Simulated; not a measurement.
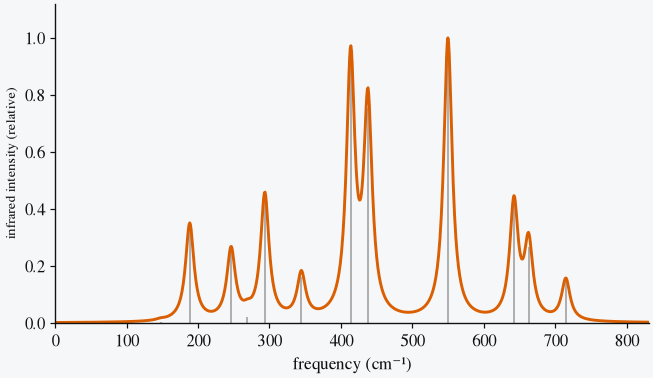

Plotted: infrared spectrum of the zone-centre phonons for Ga₂O₃, space group C2/m (No. 12) (cell built by us, not taken from a database). Lines are broadened by Lorentzians of 14 cm⁻¹ full width; the spectrum is scaled to its strongest line. These are zero-field (TO) frequencies; inactive modes don't show.

The given structure:
```cif
data_structure
_symmetry_space_group_name_H-M 'P 1'
_symmetry_Int_Tables_number 1
_cell_length_a 6.3254
_cell_length_b 6.3254
_cell_length_c 5.8108
_cell_angle_alpha 103.312
_cell_angle_beta 103.312
_cell_angle_gamma 27.878
_cell_volume 105.61
loop_
_atom_site_label
_atom_site_type_symbol
_atom_site_fract_x
_atom_site_fract_y
_atom_site_fract_z
_atom_site_occupancy
Ga1 Ga 0.34123 0.34123 0.68556 1
Ga2 Ga 0.65877 0.65877 0.31444 1
Ga3 Ga 0.90954 0.90954 0.20477 1
Ga4 Ga 0.09046 0.09046 0.79523 1
O1 O 0.50371 0.50371 0.74399 1
O2 O 0.49629 0.49629 0.25601 1
O3 O 0.82675 0.82675 0.43721 1
O4 O 0.17325 0.17325 0.56279 1
O5 O 0.16523 0.16523 0.10950 1
O6 O 0.83477 0.83477 0.89050 1
```

Calculation: perturbation theory at the zone centre of a relaxed insulator, optical modes (intensities summed over a level), dielectric tensors and Born charges, a negative frequency is imaginary, spin-unpolarised plane waves. Level: PBEsol.

| setting | value |
| --- | --- |
| periodic directions | 3 |
| potentials | PAW |
| wave cutoff | 420 eV |
| k mesh | 6×6×4 |

Which are the strongest infrared lines?

The strongest infrared line is at 549.8 cm⁻¹, followed by 413.6 (91 % of it), 437.8 (75 % of it) and 293.5 (45 % of it).

Keep in mind: empty bands loosely converged; response not fully shown to be converged on the k mesh; reference bands not vouched for.

The computed values:

```
frequency (cm⁻¹)  infrared ((debye/Å)²/amu)
           106.0                          0
           108.1                          0
           141.2                          0
           147.5                      0.135
           160.2                          0
           188.4                       11.2
           188.9                          0
           246.3                       8.09
           269.0                      0.623
           293.5                       14.4
           307.6                          0
           336.6                          0
           342.0                          0
           344.6                       5.16
           382.7                          0
           413.6                       29.5
           437.8                       24.3
           450.9                          0
           462.5                          0
           549.8                       32.3
           604.8                          0
           632.1                          0
           632.5                          0
           642.2                       13.3
           662.7                       8.64
           714.8                       4.76
           734.1                          0
```

Timing: the PBEsol phonon run behind this took 4.6 min of wall time on one NVIDIA H100 GPU, with 2 threads of AMD EPYC 7R13 (Zen 3). The host was shared, so the time is rough. The program was a development build.
